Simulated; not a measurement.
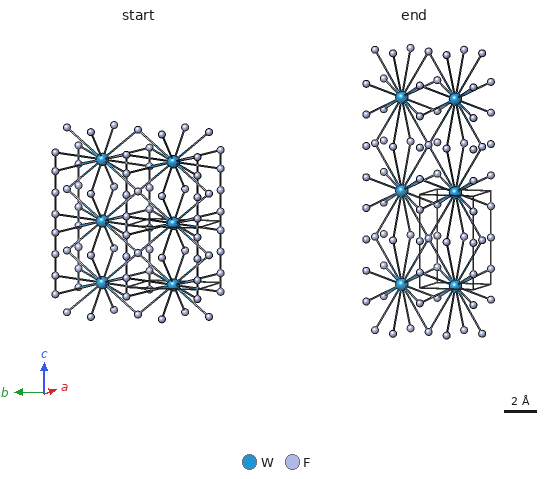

The structure of solid WF₅ (a generated structure, set up in P4/mmm) (coarse preliminary run) before (left) and after (right) a relaxation, at one scale.

A ball-and-stick model of the cell of the calculation, repeated 1 × 2 × 2 with one cell outlined, seen from a free direction.

Theory: DFT PBE, scalar-relativistic, plane waves, PAW. Set-up: plane-wave cutoff 420 eV; k-point mesh 4 × 4 × 4; occupations gaussian; smearing width 0.1 eV; collinear spin; cell and atoms relaxed; force threshold 0.04 eV/Å; at most 70 steps.

What changed between the two?

Answer. The run was cut off at its time limit before the relaxation converged, so the last structure is only a point on the way. The largest moves relative to the cell, 0.079 Å, are those of F atoms. W stays in place. The volume changes by −13.7 %, with a = b 4.708 → 3.551 Å (−24.6 %), c 3.901 → 5.919 Å (+51.7 %). Among the contacts that change: F–F 1.180 → 1.949 Å, F–W 3.381 → 2.693 Å, F–F 1.360 → 1.985 Å, F–W 3.057 → 3.451 Å. Near contacts open, among them: F–F (1.36 → 1.98 Å). The space group stays P4/mmm (No. 123). Over 14 accepted moves (15 points after the start) the energy falls by 1558 meV per atom. The largest force component goes from 14 to 0.33 eV/Å. Pressure: 43.78 GPa at the start and −0.38 GPa at the end. At 1 point the geometry stayed and the basis and grid were re-selected for the new cell (energy shift of 63.2 meV per atom at most each time).

Cost: the PBE cell relaxation behind this (6 atoms in its input) was stopped at its time limit after 4.7 min of wall time on one thread of Intel Xeon at 2.5 GHz (Skylake/Cascade Lake), with a peak memory of 0.42 GiB. Command: `dft run input.yaml --threads 1 --pin off --max-ram 2560MiB --backend cpu --events-out ev --progress --plain --runs-dir out`. The host was shared, so the time is rough. The program was a development build.
